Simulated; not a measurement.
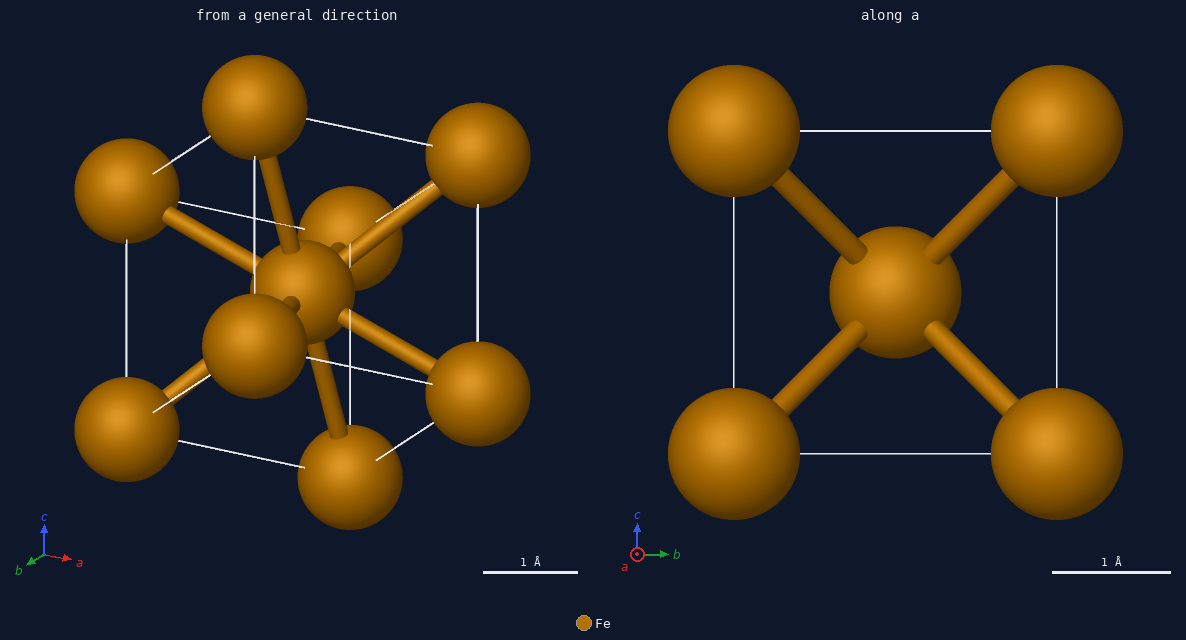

The crystal in a ball-and-stick representation, seen from a general direction and along the a axis. Atoms at the boundary of the conventional unit cell (the box) are drawn once for each face, edge or corner they touch.

### How many atoms belong to the cell?

2 (iron), counting shared atoms by their share.

### To which lattice type does it belong?

Body-centred cubic.

### Which of the 230 space groups is it?

Im-3m (No. 229), with Fe on 2a.

### To which atoms is each Fe bonded?

Each Fe has eight Fe in a cubic arrangement at about 2.4 Å. Some metal-metal contacts may not be counted.

### What extended units do the bonds make?

The bonds build a three-dimensional framework.

It goes back to the standard structure of this element. The cell was then set to another volume. It was the input of a calculation with the program.

Cost: the LDA single point behind this needed 2.2 s on 4 threads (processor not recorded). The program was a development build.
